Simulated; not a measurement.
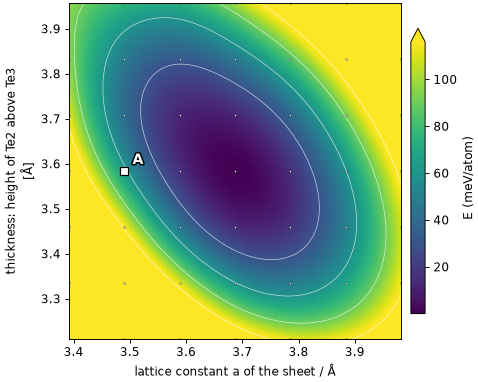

A two-dimensional sheet of TiTe₂ of the 1H type (3 atoms in the cell). The lattice constant and the thickness of a sheet are varied, nothing relaxed. Coordinates scanned: (1) lattice constant a of the sheet (both vectors scaled alike); (2) thickness: height of Te2 above Te3, all heights scaled alike. Grid: 7 × 7 points. Points are written as (first, second). All energies are given in meV/atom relative to the lowest grid point. Method: DFT PBE+D3(BJ), scalar-relativistic, plane waves, PAW. Settings: cutoff 420 eV, k-mesh 12×12×1, gaussian smearing 0.01 eV, no spin polarisation.

In the figure: a smooth colour map with a few white contour lines, dots at the grid points, one colour for all values above the top of the scale, the point A. Between grid points the surface is interpolated.

### Is A at rest? If not, where is it pushed?

A, at (3.490 Å, 3.584 Å), is not a stationary point. The computed force is 680 meV/atom for each Å towards larger values of the first coordinate and 300 meV/atom for each Å towards larger values of the second coordinate.

Time and hardware: the run behind this (3 atoms in its input) took 8 min of wall time on one thread of AMD EPYC 9R14 (Zen 4). The command was `dft run input.yaml --threads 1 --pin off --max-ram 3072MiB --backend cpu --events-out ev --progress --plain --runs-dir out`. The host was shared with other jobs. The program was a development build.
